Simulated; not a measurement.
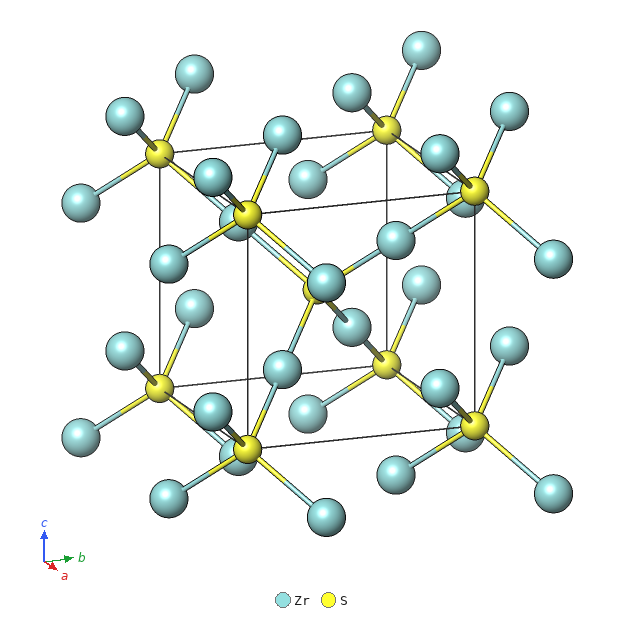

This ball-and-stick model is shown slightly off an axis. The edges of the conventional unit cell are marked. Bonds that leave the box are completed with the atoms at their other ends. Cell: a = 5.48 Å, b = 5.48 Å, c = 5.48 Å, α = 90.00°, β = 90.00°, γ = 90.00°.

It goes back to a structure type filled with these elements by a generator (whether the compound takes this form wasn't checked). Earlier steps of the study, as a rule a relaxation of our own, may have changed the cell and positions, so they can lie some per cent off the listed ones. It was run through an electronic-structure code as a DFT input.

State composition, symmetry and coordination.

Answer. Its composition is Zr₂S. Symmetry: Pn-3m (No. 224), primitive cubic lattice. Its structure type: cuprite (Cu₂O) type. Cell content 4 Zr, 2 S; Z = 2. Each Zr is bonded to two S in a linear arrangement at about 2.4 Å. About every S there are four Zr in a tetrahedral arrangement at about 2.4 Å. The bonds build a three-dimensional framework.

The calculation used DFT PBE, scalar-relativistic, plane waves, PAW, with wavefunction cutoff 420 eV, 8×8×8 k-mesh, Gaussian smearing of 0.1 eV, no spin polarisation.

How large a gap does the method give, if there is one?

Answer. A metal: bands cross the Fermi level.

How charged are the atoms, by the Bader scheme?

Answer. Zr +0.84 e; S -1.68 e.

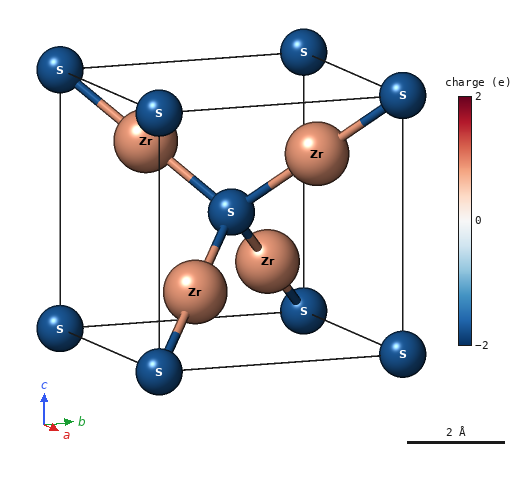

The atoms coloured by those charges. The run's cell of 6 atoms is drawn.

Is this the optimised geometry for these settings?

Answer. Yes. All forces vanish to within 0.01 eV/Å. The pressure is 0.0 GPa, close to zero.
